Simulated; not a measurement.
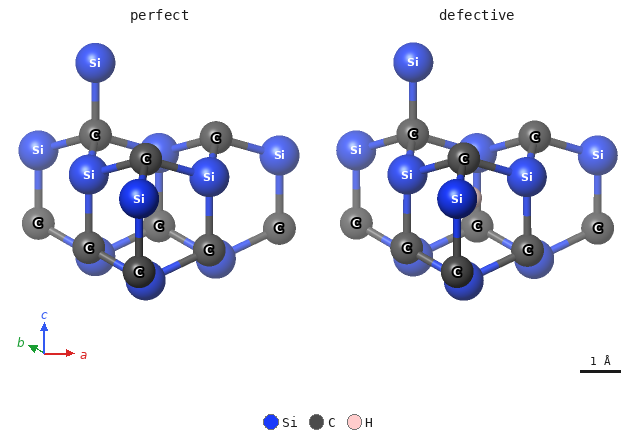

Left: perfect SiC. Right: the same region with one point defect, after relaxing the atoms in a supercell of 96 sites. Style: ball-and-stick. Shown: the atoms within 3.8 Å of one point, from a free direction.

Theory: DFT, PBEsol, PAW, plane waves. Settings: plane-wave cutoff 420 eV; k-point mesh 1 × 1 × 1; mesh shifted by (0.25, 0.25, 0.25); collinear spin. Fermi-Dirac smearing of 0.01 eV. The axes drawn are those of the host's conventional cell.

Question: What kind of defect was made?

Answer: An extra hydrogen atom is put between the host's atoms (an interstitial).

The charge state of the cell is 0.

Question: How does the lattice respond?

Answer: The H atom starts at a place that has, in the undisturbed host, about 6 C at 2.01 to 2.38 Å, 6 Si at 2.01 to 2.38 Å around it and ends with 3 Si at 1.92 to 1.93 Å, 6 C at 2.11 to 2.30 Å. Of the host's atoms, a carbon atom moves furthest from its site, by 0.03 Å. The H atom itself moves about 0.19 Å from where it was put, the exact value depending on how a shift of the host is counted. The cell's net moment is 1.00 μB.

Cost: the PBEsol relaxation behind this (97 atoms in its input) needed 4.7 s (wall time) on one NVIDIA GB200 GPU, with 8 threads of Arm Neoverse V2. Command: `dft run in.yaml --threads 8 --pin off --max-ram 118750MiB --runs-dir r --events-out ev --progress --plain --backend cuda --devices 0, --max-vram 170GiB`. The machine was shared with other jobs. The program was a development build.
